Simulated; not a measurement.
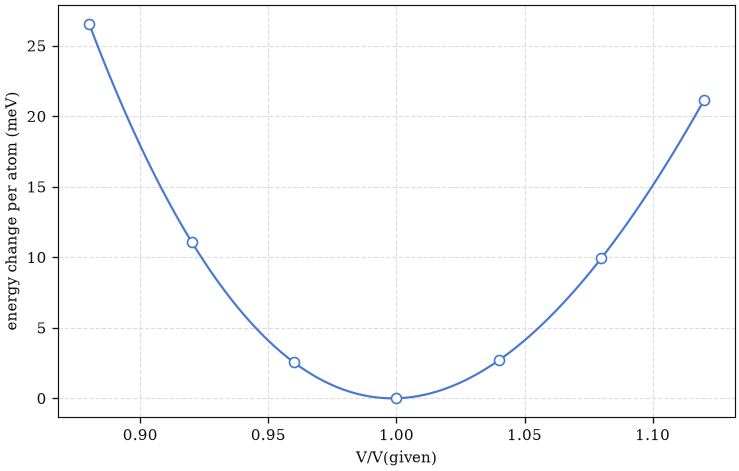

The picture above shows the energy change per atom against V/V(given).

How it was computed, with an electronic-structure code: plane-wave DFT, scalar-relativistic PAW made under PBE with cores redone for the functional, no dispersion; the given relaxed cell is scaled uniformly, energy at zero smearing counts from the unscaled cell, pressure at the given Fermi-Dirac smearing is positive in compression. Level: PBE, no spin polarisation.

For which of these solids was it computed?
A. Ba, P6_3/mmc (No. 194), 64.1 Å³/atom
B. Na, P6/mmm (No. 191), 37.3 Å³/atom
C. Mo, P6_3/mmc (No. 194), 16.1 Å³/atom

Answer. A, Ba: energy change per atom from 0.00 meV to 26.56 meV, V0 64 Å³/atom, B0 8.2 GPa. The others give: Na, energy change per atom from 0.00 meV to 15.12 meV, V0 37.26 Å³/atom, B0 7.59 GPa; Mo, energy change per atom from 0 meV to 211 meV, V0 16.06 Å³/atom, B0 239 GPa.

Timing: 21 timed runs behind this (PBE equation of state; inputs of 3 to 4 atoms) took 5.2 to 21 s of wall time each (median 8.7 s), on one thread of Intel Xeon Platinum 8259CL (Skylake/Cascade Lake). The hosts were shared, and the program was a development build.
